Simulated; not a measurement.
System: Nb, space group P6_3/mmc (No. 194).

The given structure:
```yaml
crystal:
  lattice:
    - [2.87073, 0.00000, 0.00000]
    - [-1.43536, 2.48612, 0.00000]
    - [0.00000, 0.00000, 5.23517]
  atoms:
    - { symbol: Nb, position: [0.33333, 0.66667, 0.25000] }
    - { symbol: Nb, position: [0.66667, 0.33333, 0.75000] }
```

Input of one of the runs behind the figure:
```
crystal:
  lattice:
    - [2.831931235, 0.0, 0.0]
    - [-1.4159656175, 2.4525243913, 0.0]
    - [0.0, 0.0, 5.1644204576]
  atoms:
    - { symbol: Nb, position: [0.3333333333, 0.6666666667, 0.25], spin: 1.0 }
    - { symbol: Nb, position: [0.6666666667, 0.3333333333, 0.75], spin: 1.0 }
hamiltonian:
  xc: pbe
  pseudopotentials:
    kind: paw
    paw:
      Nb: "pseudopotentials/Nb.paw"
basis:
  ecutwfc: 420
  fft_grid_basis: typed
kpoints:
  mp_grid: { grid: [21, 21, 10], shift: [0, 0, 0] }
magnetization:
  spin_polarized: true
scf:
  occupations: { method: fermi_dirac, width: 0.05 }
output:
  stress: true
  write_density: true
  write_potential: true
  elf: true
  volumetric_format: npy
```

Computed with an electronic-structure code: plane-wave DFT, scalar-relativistic PAW made under PBE with cores redone for the functional, no dispersion; the given relaxed cell is scaled uniformly, energy at zero smearing counts from the unscaled cell, pressure at the given Fermi-Dirac smearing is positive in compression. Level: PBE, spin-polarised. The state reached is without moments.

wave cutoff 420 eV; smearing width 0.05 eV; k mesh 21×21×10.

V(given) is 18.68 Å³/atom.

Predict the energy change per atom and pressure against V/V(given). The V/V(given) takes the values 0.88, 0.92, 0.96, 1.00, 1.04, 1.08, 1.12.

A third-order Birch–Murnaghan fit gives V0 = 18.67 Å³/atom, B0 = 162 GPa and B′ = 3.7. The energy change per atom is 164 meV at V/V(given) 0.88 and 115 meV at 1.12; the lowest computed point is at V/V(given) 1.00 (0 meV), in a single well. The pressure falls from 26.02 GPa at V/V(given) 0.88 to −14.86 GPa at 1.12, and changes sign near 1.00.

```
V/V(given)  energy change per atom (meV)  pressure (GPa)
      0.88                           164           26.02
      0.92                            67           15.62
      0.96                            15            7.03
      1.00                             0           -0.09
      1.04                            15           -5.98
      1.08                            55          -10.85
      1.12                           115          -14.86
```

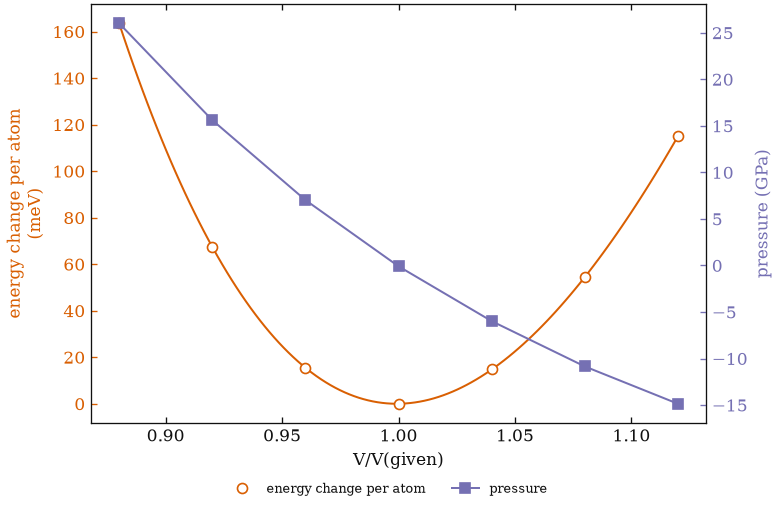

Timing: 7 timed runs behind this (PBE equation of state; inputs of 2 atoms) took 3.1 to 5.1 s of wall time each (median 3.3 s), on 2 threads of Intel Xeon 6975P-C (Granite Rapids). Launch command: `dft run input.yaml --threads 2 --pin off --max-ram 6144MiB --backend cpu --events-out ev --progress --plain --runs-dir out`. The hosts were shared, so the times are rough. The program was a development build.
